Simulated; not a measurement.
System: MgTe, space group P6_3mc (No. 186) (cell built by us, not taken from a database).

The given structure:
```
CELL_PARAMETERS angstrom
4.64768 0.00000 0.00000
-2.32384 4.02501 0.00000
0.00000 0.00000 7.57012
ATOMIC_POSITIONS crystal
Mg 0.66667 0.33333 0.00076
Mg 0.33333 0.66667 0.50076
Te 0.66667 0.33333 0.62444
Te 0.33333 0.66667 0.12444
```

One of the inputs:
```
crystal:
  lattice:
    - [4.6476798484, 0.0, 0.0]
    - [-2.3238399242, 4.0250088174, 0.0]
    - [0.0, 0.0, 7.5701158066]
  atoms:
    - { symbol: Mg, position: [0.6666666667, 0.3333333333, 0.0007598292] }
    - { symbol: Mg, position: [0.3333333333, 0.6666666667, 0.5007598292] }
    - { symbol: Te, position: [0.6666666667, 0.3333333333, 0.6244401708] }
    - { symbol: Te, position: [0.3333333333, 0.6666666667, 0.1244401708] }
basis:
  ecutwfc: 420
  ecutrho_ratio: 4
kpoints:
  mp_grid: { grid: [6, 6, 4] }
hamiltonian:
  xc: revpbe
scf:
  occupations: { method: gaussian, width: 0.05 }
output:
  forces: true
  stress: true
  eigenvalues: true
relax:
  f_tol: 0.01
  max_steps: 40
  cell: { stress_tol: 0.1, fix: [volume] }
```

Run as:
```bash
dft run input.yaml --threads 4 --pin off --max-ram 8192MiB --backend cpu --events-out ev --progress --plain --runs-dir out
```

How it was computed, with an electronic-structure code: plane-wave density functional theory, PAW datasets, Gaussian smearing 0.05 eV: equation of state, the given zero-pressure cell scaled in volume with shape and atoms relaxed (as far as symmetry leaves them free). Level: revPBE, no spin polarisation. The state reached is without moments.

- exact exchange fraction: 0
- fraction rule: fixed
- exchange screening: 0 1/Å
- wave cutoff: 420 eV
- k mesh: 6×6×4

V(given) is 35.40 Å³/atom.

Predict the energy above the given cell against V/V(given). The V/V(given) takes the values 0.96, 0.98, 1.00, 1.02, 1.04.

The energy above the given cell is 6.04 meV/atom at V/V(given) 0.96 and 5.26 meV/atom at 1.04; the lowest computed point is at V/V(given) 1.00 (0.00 meV/atom), and no other minimum shows. The bulk modulus is 31.8 GPa. The bulk modulus pressure slope is 4.2. The gap on the k mesh is 2.4 eV.

```tsv
V/V(given)	energy above the given cell (meV/atom)
0.96	6.04
0.98	1.46
1.00	0.00
1.02	1.36
1.04	5.26
```

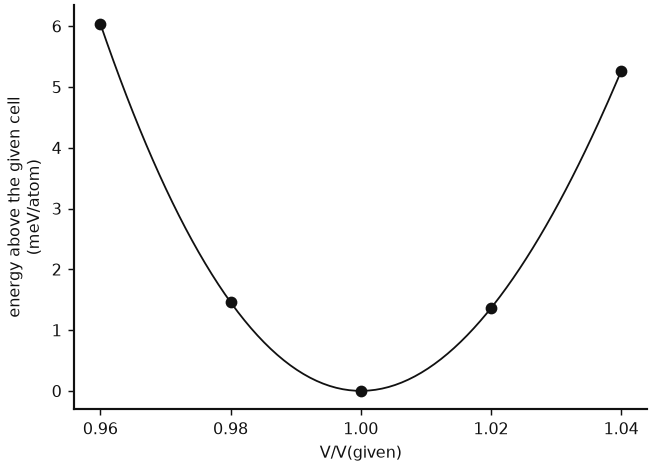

Note: no spin-orbit coupling, which matters for these elements.

Run times: 5 of the runs behind this (revPBE fixed-volume relaxation; inputs of 4 atoms) took 4.1 to 4.5 s of wall time each (median 4.3 s), on 4 threads of Arm Neoverse V2. The hosts were shared with other jobs. The program was a development build.
